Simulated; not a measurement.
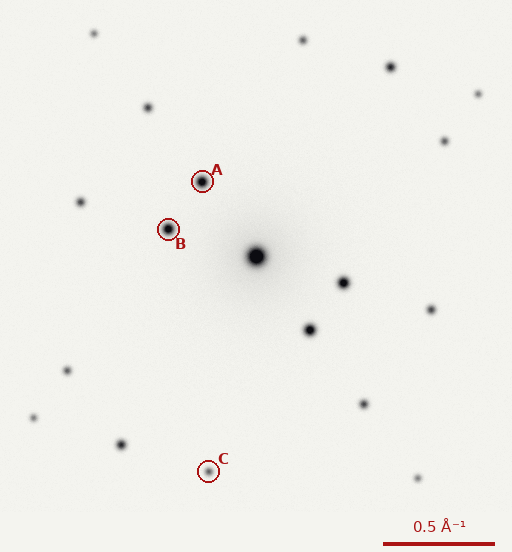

Simulated selected-area electron diffraction pattern (200 kV, kinematic approximation, thin crystal, B = 1 Å² for all atoms). The zone axis points towards the electron source and the pattern is seen from the source side.

The sample is As, space group Pm-3n (No. 223), a = 5.396 Å. Structure: coordinates from a relaxation with DFT PBE, scalar-relativistic, plane waves, PAW; the starting structure was generated, so it need not be a known form of this composition.

Spot A is indexed -1 0 2 and spot B 0 -1 2.

Q: Give hkl for C.

A: C = −4A + 3B = 4 -3 -2 (d = 1.002 Å).

Q: Which zone axis is this?

A: The cross product of A and B is parallel to [221]; every spot obeys hu + kv + lw = 0.

Cost: the PBE cell relaxation behind this (8 atoms in its input) needed 1.8 min of wall time on one thread (processor not recorded). The program was a development build.
